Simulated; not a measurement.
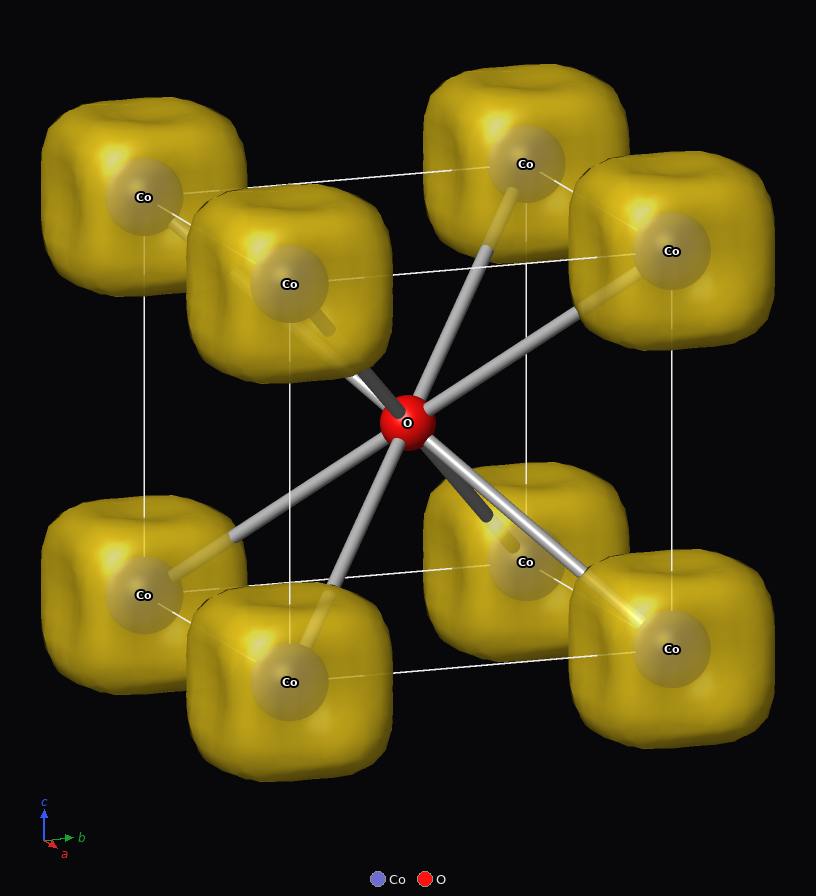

Figure 1: CoO. Isosurfaces of the spin density (up minus down) at +0.5 (yellow) and −0.5 e/Å³ (cyan), seen slightly off an axis. Sticks mark near contacts.

Space group Pm-3m; started from the CsCl (B2) prototype, which need not be the ambient phase; computed pressure about 18 GPa in this cell; Hubbard U of 7 eV on Co d only; spin-polarised.

Computed with DFT PBEsol+U, scalar-relativistic, plane waves, PAW.

The density is the valence pseudo-density of a PAW calculation; it isn't the true density close to the nuclei.

Describe the spin distribution.

The largest spin moments sit on Co: +2.7 μB in one cell of 2 atoms, with smaller moments on other sites: O (up to +0.22 μB): parallel main moments, as the calculation's own cell holds one site of this kind. The cell of the calculation (2 atoms) carries 3.0 μB of net spin moment. Only one sign reaches the isovalue.

Cost: the PBEsol+U single point behind this (2 atoms in its input) took 27 s (wall time) on one thread of Arm Neoverse V1, with a peak memory of 0.81 GiB. The host was shared with other jobs. The program was a development build.
